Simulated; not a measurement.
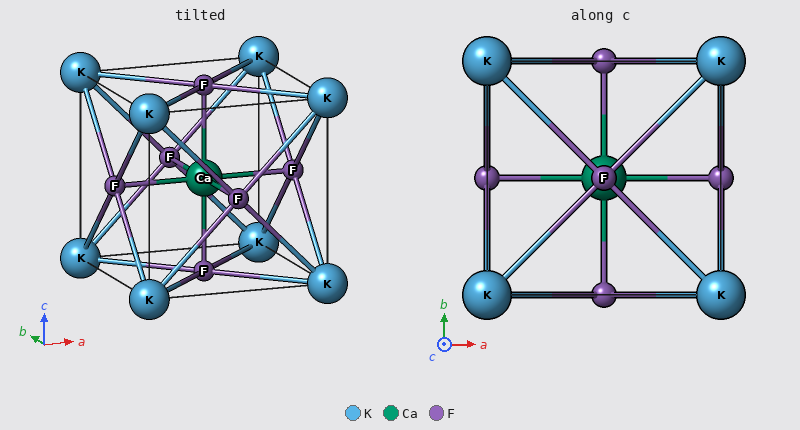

Ball-and-stick representation of a periodic structure, projected slightly off an axis and along the c axis. One conventional unit cell is framed, with atoms on its boundary repeated.

KCaF$_{3}$, cubic perovskite, space group Pm-3m (No. 221), a = 4.526 Å, b = 4.526 Å, c = 4.526 Å, α = 90.00°, β = 90.00°, γ = 90.00°. The cell started as a structure type filled with these elements by a generator (whether the compound takes this form wasn't checked). The cell was then strained or its atoms displaced on purpose. A calculation with the program used it as input.

This one geometry was computed with an electronic-structure code (DFT, plane waves, PAW) at three levels of theory: PBE, HSE06 and r2SCAN. It was relaxed with r2SCAN and then strained.

Which level gives the highest pressure at this volume, and what does that say about its equilibrium volume?

Highest: PBE (-1.5 GPa), which points to the largest equilibrium volume. Lowest, with the smallest volume: r2SCAN (-3.4 GPa). Levels within 0.5 GPa of each other can't be told apart.

How does the band gap change with the level of theory?

PBE: a gap of 6.01 eV, indirect; r2SCAN: a gap of 6.79 eV, indirect; HSE06: a gap of 8.01 eV, indirect.

Collect the results in a table.

| level | cutoff (eV) | k-mesh of the run's cell | gap (eV) | pressure (GPa) |
| --- | --- | --- | --- | --- |
| PBE | 420 | 6×6×6 | 6.01 | -1.5 |
| HSE06 | 420 | 4×4×4 | 8.01 | -2.5 |
| r2SCAN | 500 | 6×6×6 | 6.79 | -3.4 |

Gaps are taken on the k-mesh, the band path or extra points of each run.

Wall times with 5 atoms in the input: PBE single point, 1.7 s; r2SCAN single point, 4.8 s; HSE06 single point, 37 s. They ran on 2 threads (processor not recorded). This isn't a like-for-like benchmark. The program was a development build.
